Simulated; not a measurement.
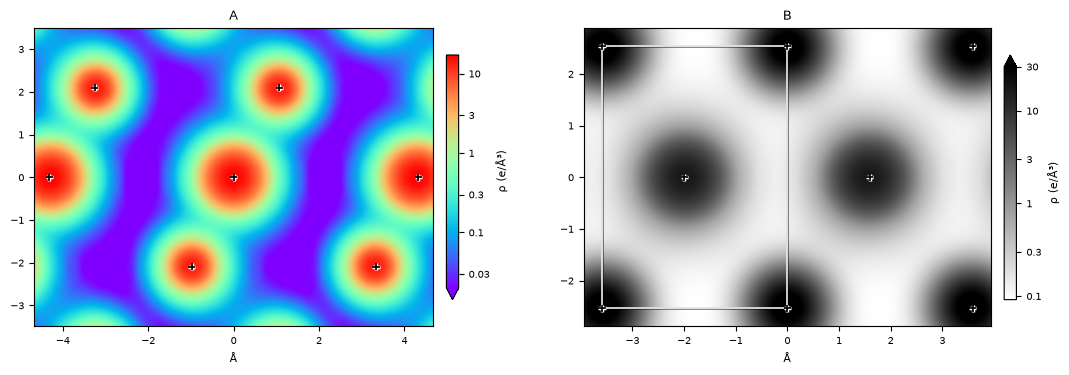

The valence charge density (pseudo) of 2 systems, each on a plane through atoms (crosses mark nuclei in the plane).

These are results of DFT PBEsol, scalar-relativistic, plane waves, PAW, not measurements.

System 1: HgF2, the (110) plane of the conventional cell. Space group P3m1; started from the CdI2 prototype, which need not be the ambient phase; changed on purpose from its base cell (atom 2 (F) moved 0.08 A along z).

```xyz
3
Lattice="3.6283 0.0000 0.0000 -1.8142 3.1422 0.0000 0.0000 0.0000 4.3191" Properties=species:S:1:pos:R:3 pbc="T T T"
Hg    0.0000    0.0000    0.0000
F     0.0000    2.0948    1.0651
F     1.8142    1.0474    3.3340
```

System 2: LuHg, the (11̄0) plane of the conventional cell. Space group P4mm; started from the CsCl prototype; changed on purpose from its base cell (atom 1 (Lu) moved 0.2 A along y); not relaxed (largest force 0.5 eV/Å); computed without spin polarisation.

Match each panel to its system.

Panel A is system 1, HgF2: the plane holds Hg and F. Hg–F (2.31 Å): ρ is about 0.44 e/Å³ halfway, with its minimum of 0.4 e/Å³ about 1.3 Å from Hg. Panel B is system 2, LuHg: the plane holds Lu and Hg. Lu–Hg (3.00 Å): ρ is about 0.23 e/Å³ halfway.

Run times: of two timed runs behind this (PBEsol single point; inputs of 2 to 3 atoms), the shorter took 3.9 s of wall time and the longer 14 s, on 4 threads (processor not recorded). Launch command: `dft run input.yaml --threads 4 --pin off --max-ram 4096MiB --backend cpu --events-out ev --progress --plain --runs-dir out`. The program was a development build.
